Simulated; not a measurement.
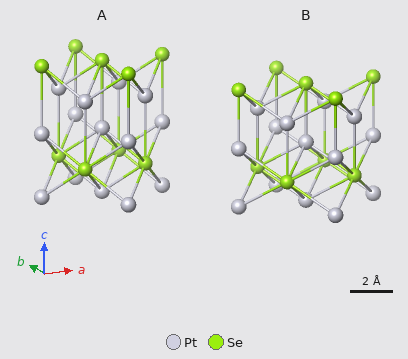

Two geometries of a crystal of Pt$_{2}$Se (built on the MoSi2 (C11b)_139 type) (coarse preliminary run), drawn at one scale. One is the start of a relaxation, the other its converged end. The picture is a ball-and-stick view of the atoms within 5.0 Å of the atom that moves most (axes of the conventional cell (2 times the calculation's cell)), seen slightly off an axis. Lengths and directions refer to the drawn axes.

Method: DFT PBE, scalar-relativistic, plane waves, PAW. Set-up: plane-wave cutoff 420 eV; k-point mesh 6 × 6 × 6; occupations gaussian; smearing width 0.1 eV; no spin polarisation; cell and atoms relaxed; force threshold 0.04 eV/Å; at most 70 steps.

> Which of the two is the end point?

Structure A is the relaxed one. Case: MoSi2 (C11b) type (I4/mmm, No. 139). The energy falls by 0.296 eV per cell of the calculation in 8 accepted moves (10 points after the start). The largest force component goes from 0.28 to 0.0046 eV/Å. The pressure goes from −11.81 to 0.16 GPa. The line search rejected the trial step at point 8 of the run, counted from 0. At 1 point the geometry stayed and the basis and grid were re-selected for the new cell (energy shift of 2.0 meV per cell of the calculation at most each time). The largest moves relative to the cell, 0.058 Å, are those of Pt atoms. Se stays in place. Cell: a = b 3.543 → 3.173 Å (−10.4 %), c 8.691 → 9.835 Å (+13.2 %). Volume −9.2 %. Near-neighbour distances that change, for instance: Pt–Se 2.911 → 3.352 Å, Se–Se 3.543 → 3.173 Å, Pt–Se 2.886 → 2.736 Å. Bond angles that change, for instance: Se–Pt–Se 120.4° → 110.2°, Se–Pt–Se 75.7° → 70.9°. The space group stays I4/mmm (No. 139). Cost: 37 s on 1 thread of Arm Neoverse V1, on a shared host, peak memory 0.35 GiB.
